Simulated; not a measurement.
**AlRu: single-point calculation**

AlRu (Pm-3m, 2 atoms in the cell), computed with DFT, PBE, plane waves, PAW, no spin polarisation.

The structure was made by swapping elements on the sites of another compound; it need not be a known phase. Figures and captions count atoms from 1; the log counts them from 0 in places.

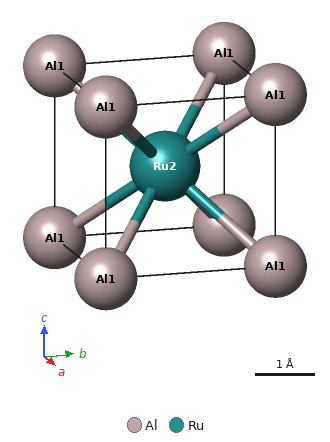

*The input geometry (ball-and-stick view of the cell of the calculation, seen slightly off an axis; atoms are numbered from 1 in the order of the input).*

Near neighbours in the crystal (not all of them lie inside the picture): Al has 8 Ru at 2.60 Å; Ru has 8 Al at 2.60 Å.

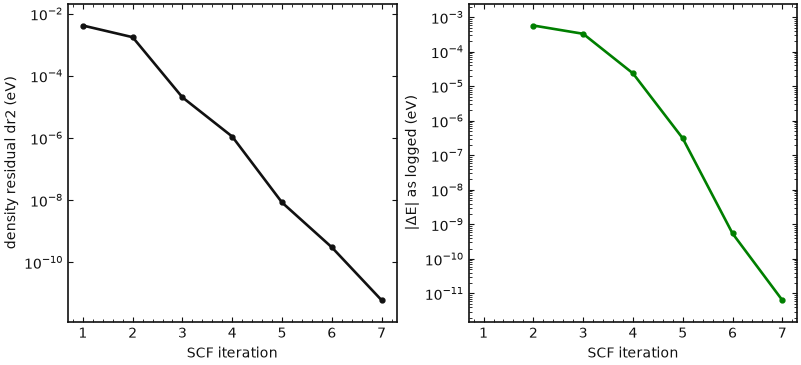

*Convergence of the self-consistent field: density residual dr2 and size of the energy change against the SCF iteration.*

The residual falls at every step.

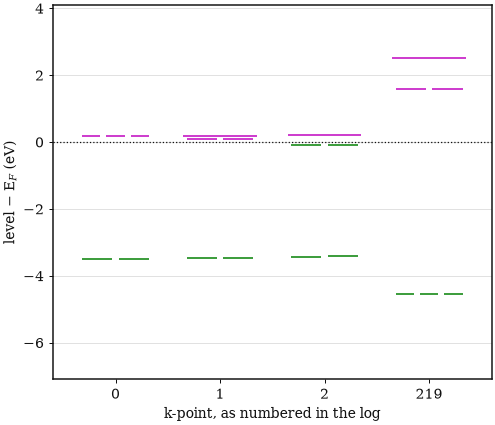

*Kohn–Sham levels near the Fermi level (dotted) at the few k-points that the log prints; levels within 0.02 eV of each other stand side by side.*

The system is metallic on the full mesh.

The input and output of the run follow.

Input:
```yaml
crystal:
  lattice:
    - [3.0034422998, 0.0, 0.0]
    - [0.0, 3.0034422998, 0.0]
    - [0.0, 0.0, 3.0034422998]
  atoms:
    - { symbol: Al, position: [0.0, 0.0, 0.0] }
    - { symbol: Ru, position: [0.5, 0.5, 0.5] }
basis:
  ecutwfc: 420
kpoints:
  mp_grid: { grid: [18, 18, 18] }
hamiltonian:
  xc: pbe
scf:
  occupations: { method: gaussian, width: 0.1 }
  convergence: { dr2_threshold: 1.0e-11 }
output:
  forces: true
  eigenvalues: true
  stress: true
```

Command:
```bash
dft run input.yaml --threads 1 --pin off --max-ram 2560MiB --backend cpu --events-out ev --progress --plain --runs-dir out
```

The program's output:
```
Engine: dft, x86_64-unknown-linux-gnu
Pseudopotentials: kind: paw
Pseudopotential: Al, paw, valence charge 3, recommended cutoff 420 eV (normal), Al.paw
Pseudopotential: Ru, paw, valence charge 16, recommended cutoff 420 eV (normal), Ru.paw
Functional definition: PBE
  parameter kappa = 0.804
  parameter beta = 0.06672455060314922
  exchange = pbe_x(kappa = kappa, mu = beta*pi^2/3)
  correlation = pbe_c(beta = beta)
Crystal: 2 atoms, lattice volume = 27.093 Å³
Basis set: ecut = 420 eV, 515 PW (Γ), exchange–correlation on 48×48×48 points (8 copies of the dense FFT grid, shifted against one another)
Bands: 14, of which v1, the nominal top of the filled ones, is band 10 counted from 1 (9 counted from 0)
Symmetry: 48 space group operations
Space group: Pm-3m (ITA 221), of the structure as read, at distance tolerance 3.0e-5 Å
k-points: 220 of 5832
Non-local potential: Al, projectors of the file, l = 0: 2, l = 1: 2, l = 2: 1
Non-local potential: Ru, projectors of the file, l = 0: 3, l = 1: 2, l = 2: 2, l = 3: 1
PAW form: soft (Blöchl's): semilocal exchange-correlation on the pseudo side does not see the compensation charge
PAW one-centre angular grid: Al, 110 points (default); XC on 64 Gauss nodes
PAW one-centre angular grid: Ru, 590 points (default); XC on 64 Gauss nodes
Initial density: superposition of atomic densities (neutral atoms: chi_scale 0, normalization atom), corrected by the library's trained network
Initial wavefunctions: pseudopotential atomic-orbital guess
Functional: x = pbe(κ = 0.804, μ = 0.2195149727645171), c = pbe(β = 0.06672455060314922)
SCF iter   1: F=—  HF=-6417.474121 eV  |F-HF|=—  |Δ(HF+E_count)|=         —  Δρ=3.79e-3  dr2=4.18e-3  ethr=1.77e-3  ⟨swp⟩=5.0  Hψ=16194  notcnv=0
preconditioner: auto → none  [metal: Δε(μ)=0.007 eV  Ē_g=8.772 eV  σ=0.100 eV  W_gap=0.04  n_scr=6 (ndim 8)  ℏωp=23.7 eV  f_vac=0.000  D(μ)=1.48/eV (n_scr^D=18)  sad-step TF]
SCF iter   2: F=—  HF=-6417.473548 eV  |F-HF|=—  |Δ(HF+E_count)|=   5.73e-4  Δρ=2.30e-3  dr2=1.76e-3  ethr=2.20e-5  ⟨swp⟩=2.0  Hψ=5089  notcnv=0
SCF iter   3: F=—  HF=-6417.473217 eV  |F-HF|=—  |Δ(HF+E_count)|=   3.30e-4  Δρ=3.05e-4  dr2=2.03e-5  ethr=9.29e-6  ⟨swp⟩=2.0  Hψ=3878  notcnv=0
SCF iter   4: F=—  HF=-6417.473194 eV  |F-HF|=—  |Δ(HF+E_count)|=   2.36e-5  Δρ=9.26e-5  dr2=1.11e-6  ethr=1.07e-7  ⟨swp⟩=2.1  Hψ=4024  notcnv=0
SCF iter   5: F=—  HF=-6417.473194 eV  |F-HF|=—  |Δ(HF+E_count)|=   3.10e-7  Δρ=1.11e-5  dr2=8.37e-9  ethr=5.82e-9  ⟨swp⟩=2.3  Hψ=5054  notcnv=0
SCF iter   6: F=—  HF=-6417.473194 eV  |F-HF|=—  |Δ(HF+E_count)|=  5.46e-10  Δρ=2.52e-6  dr2=3.02e-10  ethr=4.41e-11  ⟨swp⟩=2.4  Hψ=4342  notcnv=0
SCF iter   7: F=-6417.473194 eV  HF=-6417.473194 eV  |F-HF|=0.00e0  |Δ(HF+E_count)|=  6.37e-12  Δρ=3.71e-7  dr2=5.97e-12  ethr=1.00e-12  ⟨swp⟩=4.5  Hψ=14874  notcnv=0
SCF 1 converged in 7 iterations: F = -6417.473194 eV  dr2 = 5.97e-12
  greatest PAW one-centre occupation: 0.998 electrons in one spin orbital (limit 2), on the Ru atom at site 1 (counted from 0), in its partial waves of l = 0
SCF converged after 7 iterations
Free energy (F): -6417.473194 eV
Harris-Foulkes:  -6417.473194 eV  (|F-HF|=0.00e0)
Internal energy: -6417.465729 eV  (E = F + TS)
E sigma→0 (E₀):  -6417.469462 eV
Entropy (-TS):   -0.007465 eV (-3.733 meV/atom)
Fermi energy:    15.878336 eV
--- Per-component energies (eV) ---
  E_band       = -123.807769
  E_kinetic    = 542.634680
  E_local      = -1809.289870  (includes V_loc(G=0)·N_el)
  E_nonlocal   = 354.537838
  E_hartree    = 642.772428
  E_xc         = -231.998372
  E_vxc        = -270.424136  (∫ρ·V_xc dr)
  E_paw        = -3929.163895  (= ΣΔE_a)
  E_vpaw       = -226.811024  (= ΣTr[D̂ρ^β])
  E_aug_tail   = -0.000170  (compensation charges beyond the density's cutoff)
  E_ewald      = -1986.958367
  E_smearing   = -0.007465  (= −TS)
  E_closure    = 0.000000  (closes the sum)
  Σ components = -6417.473194   (vs F -6417.473194, Δ=0.00e0)
--- Forces (eV/Å), atoms counted from 1 ---
  atom   1  Al    -0.00000000     0.00000000     0.00000000
  atom   2  Ru     0.00000000     0.00000000     0.00000000
  max |Σ_I F_I| component: 1.45e-29 eV/Å
--- Stress (GPa, compression-positive) ---
        0.047230       0.000000       0.000000
        0.000000       0.047230       0.000000
        0.000000       0.000000       0.047230
  P = ⅓ Tr σ = 0.0472 GPa (0.472 kbar)
--- Band table (eV; the first three rows and the last of 220) ---
  k-point 0: bands = ["-55.9104", "-25.8622", "-25.8622", "-25.8622", "6.2948", "12.3817", "12.3817", "16.0570", "16.0570", "16.0570", "21.9107", "21.9107", "21.9107", "26.7466"]
  k-point 1: bands = ["-55.9099", "-25.8683", "-25.8617", "-25.8617", "6.3535", "12.4023", "12.4023", "15.9825", "15.9825", "16.0642", "21.6057", "22.0300", "22.0300", "26.6147"]
  k-point 2: bands = ["-55.9086", "-25.8858", "-25.8602", "-25.8602", "6.5278", "12.4541", "12.4626", "15.7809", "15.7809", "16.0850", "20.8853", "22.3659", "22.3659", "26.2515"]
  k-point 219: bands = ["-55.8668", "-26.0155", "-26.0155", "-26.0155", "11.3220", "11.3220", "11.3220", "17.4804", "17.4804", "18.3968", "19.9879", "19.9879", "19.9879", "24.3083"]
```

Key numbers:

- outcome: converged
- space group (tolerance 0.01 Å): Pm-3m (221)
- electrons treated: 19
- free energy: −6417.4732 eV
- Fermi energy: 15.878 eV
- gap on the k-point mesh: none (metallic)
- pressure: 0.05 GPa
- largest force (length of the vector): under 0.001 eV/Å
- hardware: 1 thread of Intel Xeon (Granite Rapids), 192 GiB of memory available, shared host
- wall time: 2.2 s
- peak memory: 0.38 GiB

Remarks:

Settings noted for this run: scf.convergence.dr2_threshold set to 1e-11.
